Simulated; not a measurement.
**MoTe$_{2}$: single-point calculation**

The run: single-point calculation of MoTe$_{2}$ (slab, 6 atoms in the cell). Method and program: DFT PBE+D3(BJ), scalar-relativistic, plane waves, PAW, PAW set soft_1, no spin polarisation.

Figures and captions count atoms from 1; the log counts them from 0 in places.

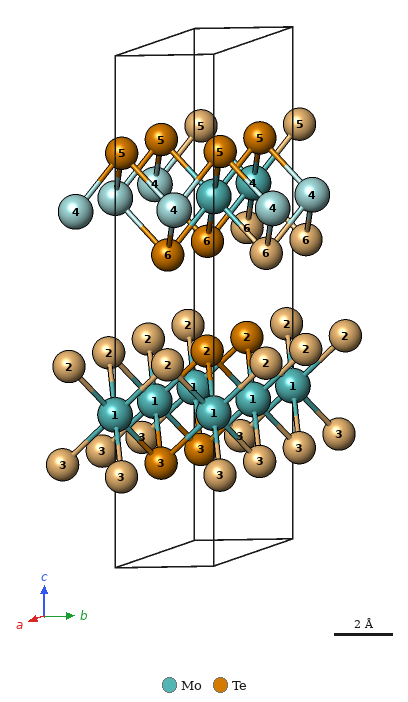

*The input geometry (ball-and-stick view of the 2 × 1 repeat of the cell, with the vacuum cut short, seen slightly off an axis; neighbours outside the cell are drawn fainter; atoms are numbered from 1 in the order of the input). An atom can appear more than once, as a periodic image.*

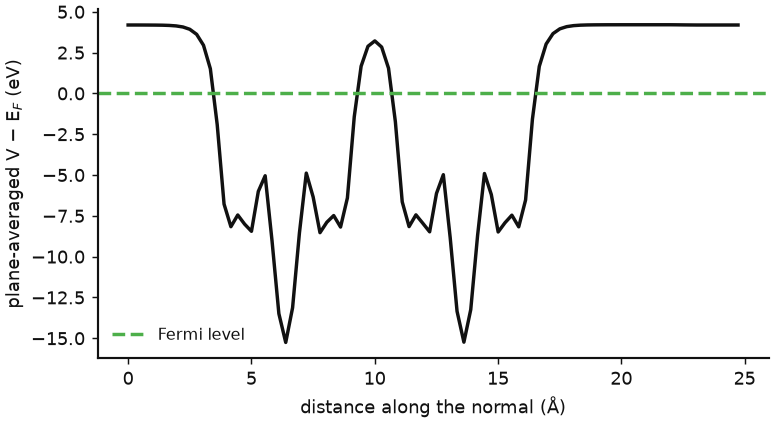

*Plane average of the electrostatic potential energy of an electron across the cell, from the Fermi level.*

The vacuum level lies 4.21 eV above the Fermi level.

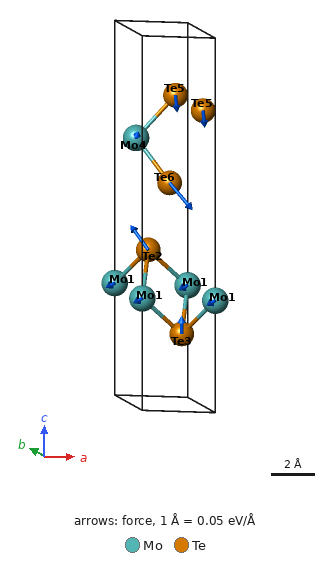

*Forces on the atoms as blue arrows (ball-and-stick view of the cell of the calculation, with the vacuum cut short, seen slightly off an axis; atoms are numbered from 1 in the order of the input).*

The largest act on Te6 (0.09 eV/Å); Te2 (0.08 eV/Å); Te3, Te5 (0.04 eV/Å); Mo1 (0.03 eV/Å). The geometry is not a stationary point of this energy.

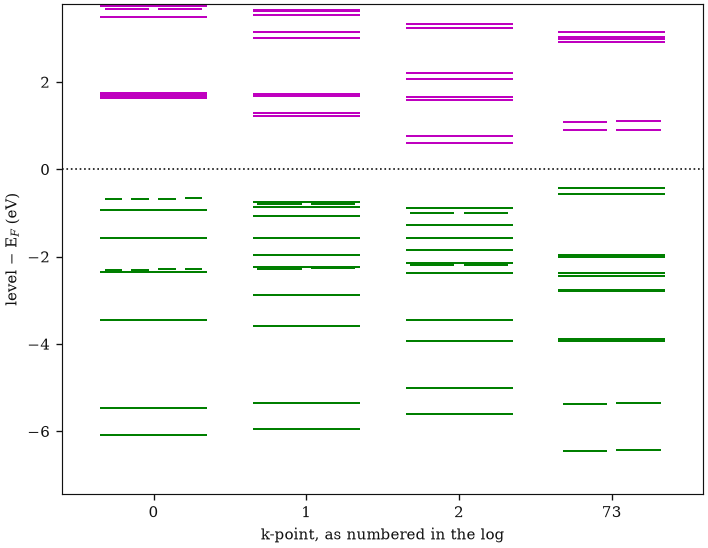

*Kohn–Sham levels near the Fermi level (dotted) at the few k-points that the log prints; levels within 0.02 eV of each other stand side by side.*

The system is metallic on the full mesh.

The input and output of the run follow.

**Input**
```yaml
crystal:
  lattice:
    - [3.444428963, 0.0, 0.0]
    - [-1.7222144815, 2.9829629835, 0.0]
    - [0.0, 0.0, 25.010613376]
  atoms:
    - { symbol: Mo, position: [0.0, 0.0, 0.2549978782] }
    - { symbol: Te, position: [0.3333333333, 0.6666666667, 0.3300721403] }
    - { symbol: Te, position: [0.6666666667, 0.3333333333, 0.1799236161] }
    - { symbol: Mo, position: [1.1666666667, 1.6666666667, 0.5442873322] }
    - { symbol: Te, position: [0.8333333333, 1.0, 0.6193615943] }
    - { symbol: Te, position: [0.5, 1.3333333333, 0.4692130701] }
basis:
  ecutwfc: 420
kpoints:
  mp_grid: { grid: [12, 12, 1] }
hamiltonian:
  xc: pbe
  pseudopotentials: { kind: paw, paw: { folder: soft_1 } }
  dispersion: d3bj
scf:
  occupations: { method: gaussian, width: 0.1 }
output:
  forces: true
  eigenvalues: true
efield:
  axis: 3
  dipole_correction: true
  ramp_width: 0.04
```

Launch command:
```bash
dft run input.yaml --threads 1 --pin off --max-ram 3072MiB --backend cpu --events-out ev --progress --plain --runs-dir out
```

**Output**
```
Engine: dft, aarch64-unknown-linux-gnu
Pseudopotentials: kind: paw
Pseudopotential: Mo, paw, valence charge 14, recommended cutoff 420 eV (normal), [file]
Pseudopotential: Te, paw, valence charge 16, recommended cutoff 420 eV (normal), [file]
Functional definition: PBE
  parameter kappa = 0.804
  parameter beta = 0.06672455060314922
  exchange = pbe_x(kappa = kappa, mu = beta*pi^2/3)
  correlation = pbe_c(beta = beta)
Crystal: 6 atoms, lattice volume = 256.974 Å³
Basis set: ecut = 420 eV, 4991 PW (Γ), exchange–correlation on 48×48×360 points (8 copies of the dense FFT grid, shifted against one another)
Bands: 56, of which v1, the nominal top of the filled ones, is band 46 counted from 1 (45 counted from 0)
Symmetry: 1 space group operations
Space group: P1 (ITA 1), of the structure as read, at distance tolerance 6.4e-5 Å
k-points: 74 of 144 (time reversal used)
Non-local potential: Mo, projectors of the file, l = 0: 3, l = 1: 2, l = 2: 2, l = 3: 1
Non-local potential: Te, projectors of the file, l = 0: 2, l = 1: 2, l = 2: 2, l = 3: 1
PAW form: soft (Blöchl's): semilocal exchange-correlation on the pseudo side does not see the compensation charge
PAW one-centre angular grid: Mo, 590 points (default); XC on 64 Gauss nodes
PAW one-centre angular grid: Te, 590 points (default); XC on 64 Gauss nodes
Initial density: superposition of atomic densities (neutral atoms: chi_scale 0, normalization atom)
Initial wavefunctions: pseudopotential atomic-orbital guess
Functional: x = pbe(κ = 0.804, μ = 0.2195149727645171), c = pbe(β = 0.06672455060314922)
SCF iter   1: F=—  HF=-37836.920508 eV  |F-HF|=—  |Δ(HF+E_count)|=         —  Δρ=3.58e-2  dr2=4.49e0  ethr=3.10e-3  p=-0.000 e·Å  D=-2.20e-7 V/Å  ΔV_dip=0.00 eV  dr2_dipole=1.18e-3  V_vac-E_F(+/−)=4.94/4.94 eV  ⟨swp⟩=10.7  Hψ=18943  notcnv=0
efield: sawtooth ramp at fractional position 0.8796 (placed from the atoms, in the widest stretch of the axis that holds none; the zero of the levels goes with the place), width 0.0400; the density the first Hamiltonian is built on has a dipole p = -0.000 e·Å; the dipole correction subtracts the counter field D = -2.20e-7 V/Å, which shifts the + side's vacuum level by +0.00 eV against the − side's; the planar-averaged density in the ramp window peaks in size at 2.6e-6 e/Å³
preconditioner: auto → LDOS  [metal: Δε(μ)=0.057 eV  Ē_g=7.648 eV  σ=0.100 eV  W_gap=0.31  n_scr=60 (ndim 8)  ℏωp=13.9 eV  f_vac=0.416  D(μ)=1.88/eV (n_scr^D=8)  β→1.0]
SCF iter   2: F=—  HF=-37836.632648 eV  |F-HF|=—  |Δ(HF+E_count)|=   2.88e-1  Δρ=3.27e-2  dr2=3.91e0  ethr=3.10e-3  p=-0.005 e·Å  D=-3.40e-3 V/Å  ΔV_dip=0.08 eV  dr2_dipole=1.76e-3  V_vac-E_F(+/−)=3.90/3.82 eV  ⟨swp⟩=3.0  Hψ=9474  notcnv=0  defer=228
SCF iter   3: F=—  HF=-37835.703653 eV  |F-HF|=—  |Δ(HF+E_count)|=   9.29e-1  Δρ=5.74e-3  dr2=1.52e-1  ethr=3.10e-3  p=-0.001 e·Å  D=-3.75e-4 V/Å  ΔV_dip=0.01 eV  dr2_dipole=4.15e-6  V_vac-E_F(+/−)=4.22/4.21 eV  ⟨swp⟩=2.8  Hψ=8197  notcnv=0  defer=228
SCF iter   4: F=—  HF=-37835.682452 eV  |F-HF|=—  |Δ(HF+E_count)|=   2.12e-2  Δρ=1.14e-3  dr2=1.05e-2  ethr=1.65e-4  p=-0.001 e·Å  D=-3.91e-4 V/Å  ΔV_dip=0.01 eV  dr2_dipole=1.39e-5  V_vac-E_F(+/−)=4.26/4.25 eV  ⟨swp⟩=2.0  Hψ=6457  notcnv=0  defer=226
SCF iter   5: F=—  HF=-37835.680712 eV  |F-HF|=—  |Δ(HF+E_count)|=   1.74e-3  Δρ=3.57e-4  dr2=5.77e-4  ethr=1.14e-5  p=-0.001 e·Å  D=-7.62e-4 V/Å  ΔV_dip=0.02 eV  dr2_dipole=3.71e-6  V_vac-E_F(+/−)=4.21/4.19 eV  ⟨swp⟩=3.0  Hψ=8375  notcnv=0  defer=226
SCF iter   6: F=—  HF=-37835.680749 eV  |F-HF|=—  |Δ(HF+E_count)|=   3.67e-5  Δρ=9.69e-5  dr2=1.88e-5  ethr=6.27e-7  p=-0.001 e·Å  D=-5.99e-4 V/Å  ΔV_dip=0.01 eV  dr2_dipole=1.65e-7  V_vac-E_F(+/−)=4.21/4.19 eV  ⟨swp⟩=2.4  Hψ=5707  notcnv=0  defer=226
SCF iter   7: F=—  HF=-37835.680644 eV  |F-HF|=—  |Δ(HF+E_count)|=   1.04e-4  Δρ=2.82e-5  dr2=4.17e-6  ethr=2.04e-8  p=-0.001 e·Å  D=-6.78e-4 V/Å  ΔV_dip=0.02 eV  dr2_dipole=4.94e-7  V_vac-E_F(+/−)=4.21/4.19 eV  ⟨swp⟩=2.1  Hψ=6341  notcnv=0  defer=226
SCF iter   8: F=—  HF=-37835.680645 eV  |F-HF|=—  |Δ(HF+E_count)|=   2.34e-7  Δρ=6.86e-6  dr2=2.00e-7  ethr=4.53e-9  p=-0.001 e·Å  D=-6.30e-4 V/Å  ΔV_dip=0.02 eV  dr2_dipole=1.06e-9  V_vac-E_F(+/−)=4.21/4.19 eV  ⟨swp⟩=2.0  Hψ=5935  notcnv=0  defer=226
SCF iter   9: F=-37835.680645 eV  HF=-37835.680645 eV  |F-HF|=1.16e-8  |Δ(HF+E_count)|=   6.01e-8  Δρ=2.33e-6  dr2=1.70e-8  ethr=1.09e-10  p=-0.001 e·Å  D=-6.32e-4 V/Å  ΔV_dip=0.02 eV  dr2_dipole=9.82e-10  V_vac-E_F(+/−)=4.21/4.19 eV  ⟨swp⟩=15.4  Hψ=19641  notcnv=0
SCF 1 converged in 9 iterations: F = -37835.680645 eV  dr2 = 1.70e-8
  greatest PAW one-centre occupation: 0.999 electrons in one spin orbital (limit 2), on the Mo atom at site 3 (counted from 0), in its partial waves of l = 0
SCF converged after 9 iterations
Free energy (F): -37835.680645 eV
Harris-Foulkes:  -37835.680645 eV  (|F-HF|=1.16e-8)
Internal energy: -37835.671131 eV  (E = F + TS)
E sigma→0 (E₀):  -37835.675888 eV
Entropy (-TS):   -0.009514 eV (-1.586 meV/atom)
Fermi energy:    5.801647 eV
Dipole field:    D = -0.000595 V/Å  (p = -0.000845 e·Å, saw-weighted, corrected)
Work function:   Φ+ = 4.2065 eV   Φ− = 4.1916 eV
Levels:          The Fermi level and band energies are counted from a zero that moves with the ramp; work functions are not
--- Per-component energies (eV) ---
  E_band       = -1802.013173
  E_kinetic    = 1535.837458
  E_local      = -71632.373915  (includes V_loc(G=0)·N_el)
  E_nonlocal   = 564.628421
  E_hartree    = 35241.938869
  E_xc         = -842.253584
  E_vxc        = -847.247123  (∫ρ·V_xc dr)
  E_paw        = -25111.239379  (= ΣΔE_a)
  E_vpaw       = -1906.753414  (= ΣTr[D̂ρ^β])
  E_aug_tail   = 0.000463  (compensation charges beyond the density's cutoff)
  E_efield     = 0.000000  (sawtooth field / dipole correction)
  E_vefield    = 0.000001  (∫n·V_field dr)
  E_ewald      = 22410.636143
  E_disp       = -2.845607  (pairwise vdW)
  E_smearing   = -0.009514  (= −TS)
  E_closure    = -0.000000  (closes the sum)
  Σ components = -37835.680645   (vs F -37835.680645, Δ=0.00e0)
--- Forces (eV/Å), atoms counted from 1 ---
  atom   1  Mo    -0.02242745     0.00552833    -0.01351299
  atom   2  Te    -0.04638966     0.03178148     0.05080137
  atom   3  Te    -0.00046604     0.00179507     0.04362601
  atom   4  Mo     0.00667632    -0.00923406     0.01795985
  atom   5  Te     0.00399178    -0.00089122    -0.04164594
  atom   6  Te     0.05861772    -0.02897928    -0.05722947
  max |Σ_I F_I| component: 2.67e-6 eV/Å
--- Band table (eV; the first three rows and the last of 74) ---
  k-point 0: bands = ["-55.4725", "-55.4600", "-31.4405", "-31.4400", "-31.4321", "-31.4314", "-31.4270", "-31.4265", "-31.4192", "-31.4187", "-31.3625", "-31.3620", "-31.3550", "-31.3546", "-31.3524", "-31.3511", "-31.3413", "-31.3410", "-31.3408", "-31.3334", "-31.3318", "-31.3191", "-29.6152", "-29.6094", "-29.4821", "-29.4802", "-29.4672", "-29.4627", "-7.7276", "-7.5725", "-6.9762", "-6.7695", "-0.2790", "0.3253", "2.3583", "3.4507", "3.4887", "3.4899", "3.5059", "3.5084", "4.2203", "4.8582", "5.1183", "5.1198", "5.1311", "5.1337", "7.4279", "7.4826", "7.5037", "7.5500", "9.2989", "9.4723", "9.4788", "9.5431", "9.5699", "9.6393"]
  k-point 1: bands = ["-55.4716", "-55.4591", "-31.4398", "-31.4383", "-31.4324", "-31.4301", "-31.4265", "-31.4246", "-31.4200", "-31.4170", "-31.3633", "-31.3626", "-31.3565", "-31.3548", "-31.3531", "-31.3519", "-31.3427", "-31.3413", "-31.3401", "-31.3325", "-31.3309", "-31.3182", "-29.6104", "-29.6046", "-29.4930", "-29.4825", "-29.4762", "-29.4670", "-7.6200", "-7.4649", "-6.8989", "-6.6962", "-0.1540", "0.4501", "2.2074", "2.9274", "3.5283", "3.5382", "3.5522", "3.8459", "4.2352", "4.7313", "4.9368", "4.9972", "5.0105", "5.0443", "7.0253", "7.0804", "7.4825", "7.5317", "8.8047", "8.9346", "9.3461", "9.4176", "9.4425", "9.6263"]
  k-point 2: bands = ["-55.4694", "-55.4569", "-31.4393", "-31.4344", "-31.4329", "-31.4255", "-31.4252", "-31.4224", "-31.4192", "-31.4121", "-31.3667", "-31.3644", "-31.3598", "-31.3562", "-31.3551", "-31.3538", "-31.3460", "-31.3418", "-31.3377", "-31.3301", "-31.3286", "-31.3158", "-29.5977", "-29.5918", "-29.5229", "-29.5057", "-29.4886", "-29.4734", "-7.3052", "-7.1506", "-6.6734", "-6.4831", "0.2018", "0.8020", "1.8662", "2.3418", "3.4343", "3.5983", "3.6146", "3.6448", "3.9501", "4.2174", "4.5212", "4.7926", "4.8087", "4.9052", "6.4098", "6.5673", "7.3886", "7.4517", "7.8697", "8.0157", "9.0387", "9.1274", "9.7938", "9.9895"]
  k-point 73: bands = ["-55.4602", "-55.4477", "-31.4508", "-31.4366", "-31.4334", "-31.4199", "-31.4109", "-31.4044", "-31.3981", "-31.3928", "-31.3847", "-31.3745", "-31.3718", "-31.3637", "-31.3590", "-31.3567", "-31.3512", "-31.3437", "-31.3290", "-31.3199", "-31.3195", "-31.3057", "-29.6457", "-29.6317", "-29.5433", "-29.5373", "-29.5141", "-29.4959", "-5.5000", "-5.4812", "-5.0938", "-5.0741", "-0.6463", "-0.6343", "0.4262", "0.4418", "1.8751", "1.9143", "3.0027", "3.0391", "3.3577", "3.4269", "3.7985", "3.8330", "5.2373", "5.3626", "6.6933", "6.7112", "6.8903", "6.8972", "8.7066", "8.7853", "8.8207", "8.9385", "9.7076", "9.7164"]
```

**Summary**

| quantity | value |
| --- | --- |
| outcome | converged |
| electrons treated | 92 |
| free energy | −37835.6806 eV |
| work function, top face | 4.21 eV |
| work function, bottom face | 4.19 eV |
| Fermi energy | 5.802 eV |
| gap on the k-point mesh | none (metallic) |
| work function (upper face) | 4.21 eV |
| largest force (length of the vector) | 0.087 eV/Å |
| hardware | 1 thread of Arm Neoverse V1, 24 GiB of memory available, shared host |
| wall time | 1.8 min |
| peak memory | 0.9 GiB |
